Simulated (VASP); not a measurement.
ZrS$_{2}$

```
CELL_PARAMETERS angstrom
3.67937 0.00000 0.00000
-1.83968 3.18643 0.00000
0.00000 0.00000 7.22048
ATOMIC_POSITIONS crystal
Zr 0.00000 0.00000 0.50000
S 0.00000 0.00000 0.17462
S 0.00000 0.00000 0.82538
```

Space group P6/mmm; a generated structure, not necessarily the stable one; not relaxed (largest force 0.4 eV/Å); computed pressure about −4 GPa in this cell.

Method: VASP, Kohn-Sham DFT of a periodic cell, PBE, VASP PAW PBE potentials, recommended.

The density is the valence pseudo-density of a PAW calculation; it isn't the true density close to the nuclei.

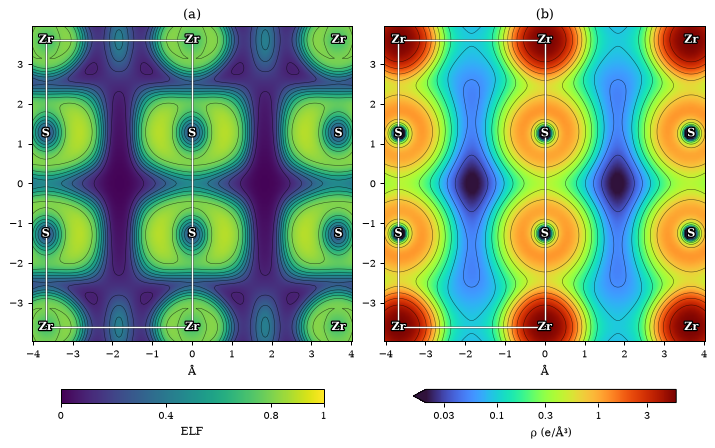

Figure 1. (a) electron localisation function; (b) valence charge density (pseudo) on the (010) plane of the conventional cell.

Interpret the plot.

- The section cuts through Zr and S sites.
- Zr–S (2.35 Å): ρ is about 0.62 e/Å³ halfway; the ELF peaks at about 0.75 in the valence shell of S, 0.7 Å from its nucleus, and is about 0.35 at the midpoint.
- Between the atoms the lowest density in this plane is 0.02 e/Å³.
- The features right at Zr lie inside the PAW spheres, where the map follows smoothed inner orbitals and isn't to be read closely.

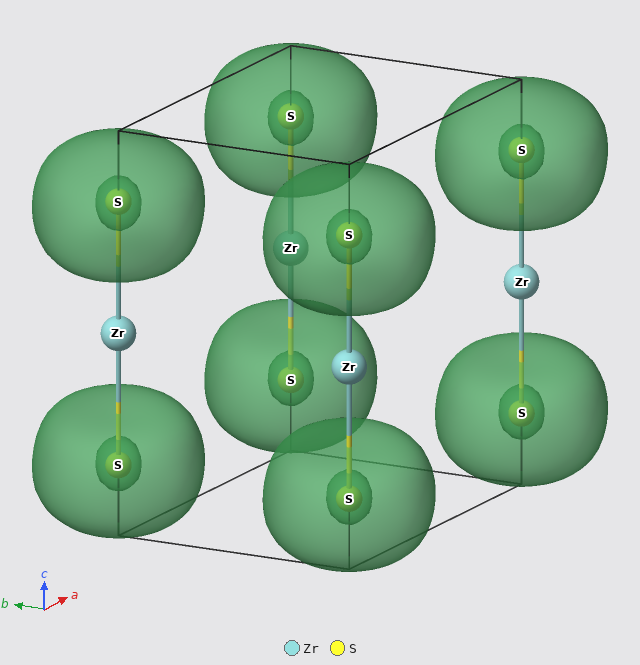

Figure 2. Isosurface of the electron localisation function at 0.65 (green), seen at an oblique angle. Core shells and regions of very low density are left out. Sticks mark near contacts.

Identify the bonds, lone pairs and shells in this picture.

At this value the surface marks out two regions wrapped around S (the valence shell of each), counted in one cell of 3 atoms. Any copies at cell faces, edges or corners count once.

Run time: the PBE single point behind this (3 atoms in its input) needed 40 s on one MPI rank of Intel Xeon 6975P-C (Granite Rapids). The command was `mpirun -np 1 vasp_std > vasp.out`. The host was shared, so the time is rough.
